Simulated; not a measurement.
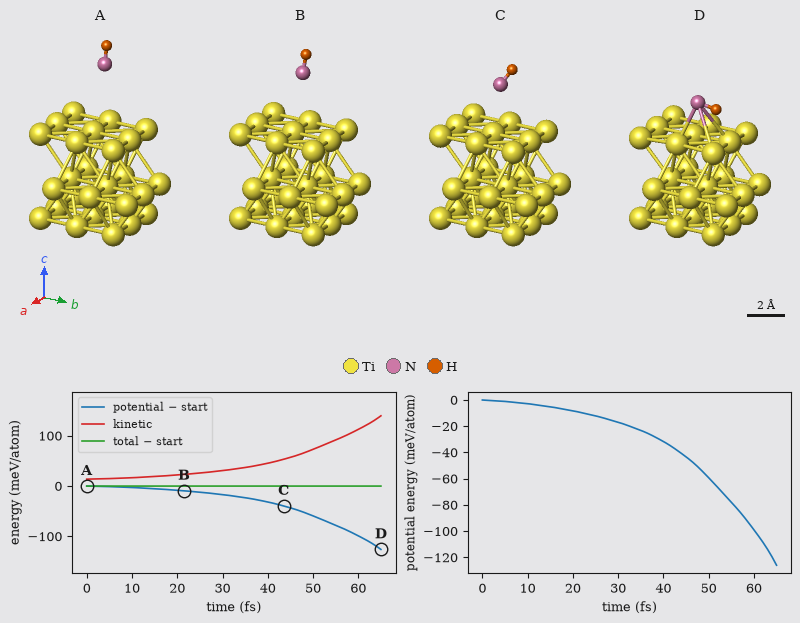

A Born-Oppenheimer molecular dynamics run of NH on Ti(0001) (29 atoms in the cell), 65 fs long. Frames (A at 0 fs, B at 22 fs, C at 44 fs, D at 65 fs) and the history of the run. Style: ball-and-stick. Shown: the simulation cell, with the vacuum cut short, slightly off an axis. Atoms that leave the cell re-enter on the other side. Bonds to atoms that aren't drawn are left out.

All numbers below come from DFT PBEsol, scalar-relativistic, plane waves, PAW. Run with plane-wave cutoff 420 eV; k-point mesh 2 × 2 × 1; Fermi-Dirac smearing 0.15 eV; low-accuracy preset; 9 atoms held fixed; constant energy (NVE); time step 0.5 fs; at the start 2 atoms move with typed velocities and the others are at rest.

Q: What happens in this trajectory?

A: The mean temperature in the second half is 837 K (standard deviation 349 K). It is well above the start because potential energy is released as heat. The potential energy still changes at the end, so equilibrium isn't shown. The potential energy in the second half lies on average 60.8 meV per atom below the first frame. In the second half of the run the atoms are, in the root-mean-square, this far from where they began (common drift taken out): H 2.13 Å, N 1.48 Å, Ti 0.09 Å. The run lasts only 65 fs, too short to tell vibration from diffusion.

Limits of the set-up: the program's low-accuracy preset was used.

Cost: 42 min on 4 threads of Arm Neoverse V1, with other jobs on the host, peak memory 5 GiB.
